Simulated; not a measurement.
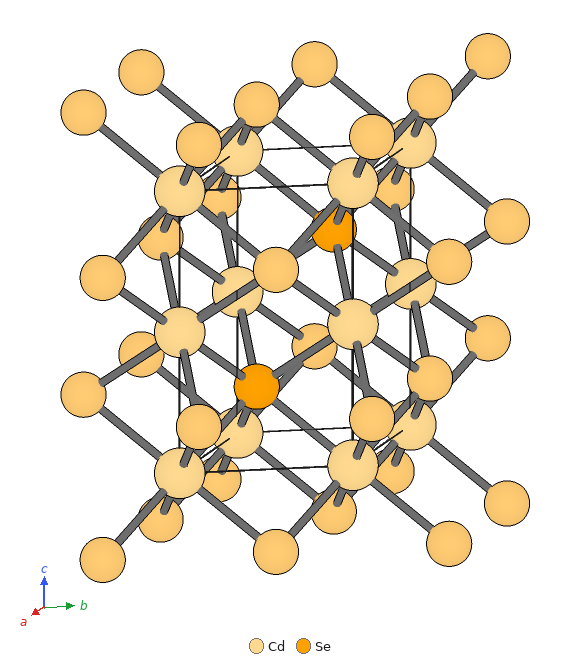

This ball-and-stick model is shown slightly off an axis. The box is the conventional unit cell; atoms on or close to its faces, edges and corners are drawn wherever they repeat. Outside the box, the atoms bonded to those within are drawn, in fainter colours. Cell: a = 4.06 Å, b = 4.06 Å, c = 6.70 Å, α = 90.00°, β = 90.00°, γ = 120.00°.

The model was built from a structure type filled with these elements by a generator (whether the compound takes this form wasn't checked). Earlier steps of the study may have refined or changed the cell and positions. It went into a calculation with the program.

> In words:

The material is CdSe. It takes space group P6_3/mmc (No. 194) on a primitive hexagonal lattice. It adopts the structure known as nickel arsenide (NiAs) type. The cell comprises 2 formula units: 2 Cd, 2 Se. Cd is coordinated by six Se in an octahedral arrangement at about 2.9 Å. Se sits among six Cd in a distorted trigonal prismatic arrangement at about 2.9 Å. The bonds build a three-dimensional framework.

Level of theory and settings: DFT PBE, scalar-relativistic, plane waves, PAW, a basis cut at 420 eV, a 12×12×8 sampling of the Brillouin zone, Gaussian smearing of 0.1 eV, no spin polarisation.

> Is the electronic structure metallic or gapped?

No gap: in this calculation bands cross the Fermi level.

> What are the atomic charges by Bader's partition?

Cd +0.78 e; Se -0.78 e.

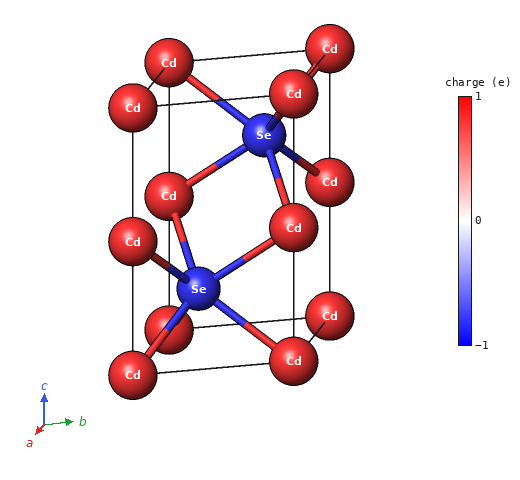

The atoms coloured by those charges. The run's cell of 4 atoms is drawn.

> Do the forces and the stress vanish for this geometry?

Yes. All forces vanish to within 0.01 eV/Å. The pressure is 0.0 GPa, close to zero.

Time and hardware: the PBE single point behind this (4 atoms in its input) took 81 s on one thread of Arm Neoverse V1, with a peak memory of 0.69 GiB. Command: `dft run input.yaml --threads 1 --pin off --max-ram 2048MiB --backend cpu --events-out ev --progress --plain --runs-dir out`. The host was shared with other jobs. The program was a development build.
